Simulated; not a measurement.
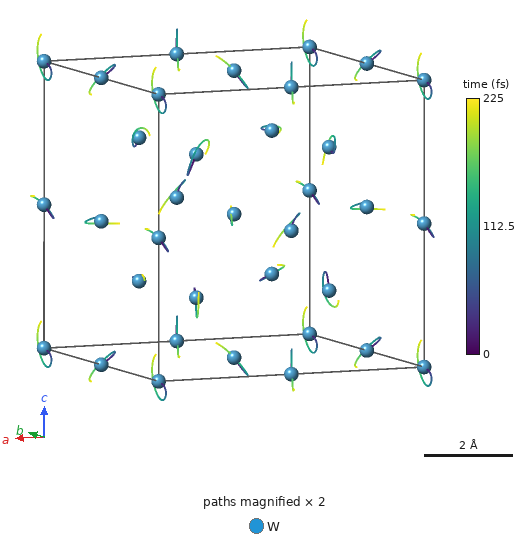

A Born-Oppenheimer molecular dynamics run of a 16-atom cell of W, 225 fs long. The cell was cut from the bcc crystal. Lines trace each atom's path, coloured by time; spheres stand at the starting positions. The excursions are magnified 2 times. Seen from a free direction in the simulation cell.

These are results of DFT PBE, scalar-relativistic, plane waves, PAW, not measurements. Settings: plane-wave cutoff 420 eV; k-point mesh 3 × 3 × 3; Fermi-Dirac smearing 0.17 eV; volume 1.15 times that of the reference cell; Nosé-Hoover thermostat (NVT); set temperature 2000 K; time step 4.5 fs; thermostat time 100.0 fs.

How do the atoms move?

In the second half of the run the atoms are, in the root-mean-square, this far from where they began (common drift taken out): W 0.17 Å. That is small against the typical shortest distance between atoms in the first frame, about 2.9 Å: the atoms vibrate about their sites and the arrangement holds.

Run time: the PBE dynamics run behind this (16 atoms in its input) took 10 min on 4 threads of Arm Neoverse V2. Launch command: `dft run input.yaml --threads 4 --pin off --max-ram 10240MiB --backend cpu --events-out ev --progress --plain --runs-dir out`. The host was shared, and the program was a development build.
